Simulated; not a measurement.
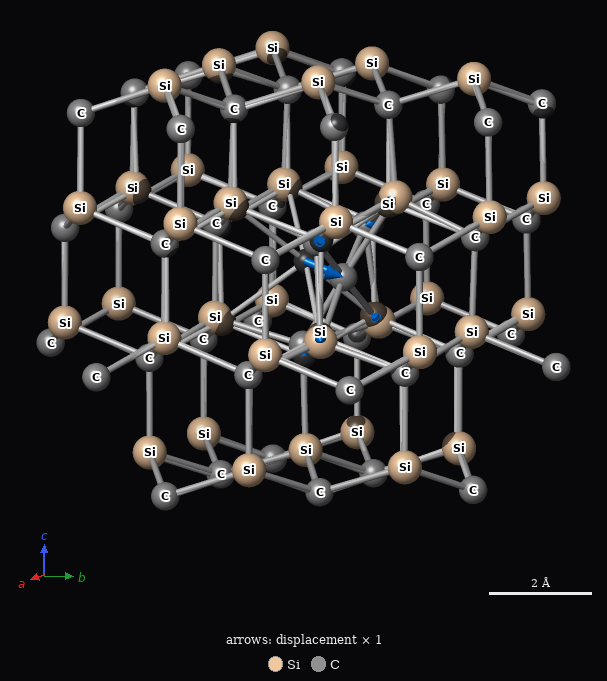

This is a relaxation of a defect cell of composition Si$_{96}$C$_{97}$ (cell charge +2). The starting structure is drawn faded, the final one solid; blue arrows show the displacements, at their true length.

The picture is a ball-and-stick view of the atoms within 5.8 Å of the atom that moves most (axes of the cell of the calculation (origin shifted)), seen slightly off an axis.

Computed with DFT, PBEsol, PAW, plane waves. (plane-wave cutoff 420 eV; k-point mesh 1 × 1 × 1; mesh shifted by (0.25, 0.25, 0.25); collinear spin; atoms relaxed in a fixed cell; force threshold 0.03 eV/Å; at most 80 steps)

Question: What happened in the run?

Answer: Over 9 geometry steps the energy falls by 6.536 eV per cell of the calculation. Largest force component: 3.8 eV/Å at the start, 0.011 eV/Å at the end. The largest move is that of a C atom, 0.85 Å along [0 2 −1]. By element the largest moves are C 0.85 Å, Si 0.18 Å. The cell stays as it was. Among the contacts that change: C–C 1.928 → 2.845 Å, C–Si 2.176 → 2.855 Å, C–C 1.887 → 1.625 Å, C–C 1.860 → 1.631 Å. Near contacts open, among them: C–Si (2.18 → 2.85 Å), C–Si (2.19 → 2.86 Å). Among the angles between lasting bonds that change: C–Si–C 126.7° → 100.5°, C–Si–C 126.3° → 100.4°, C–Si–C 125.4° → 100.4°. The program noted that the starting moments weren't kept.

Limits of the set-up: the cell is charged, on a uniform background, and energies carry no finite-size correction.

Run time: the PBEsol relaxation behind this (193 atoms in its input) needed 21 s of wall time on one NVIDIA GB200 GPU, with 8 threads of Arm Neoverse V2. The command was `dft run in.yaml --threads 8 --pin off --max-ram 118750MiB --runs-dir r --events-out ev --progress --plain --backend cuda --devices 0, --max-vram 170GiB`. The host was shared, and the program was a development build.
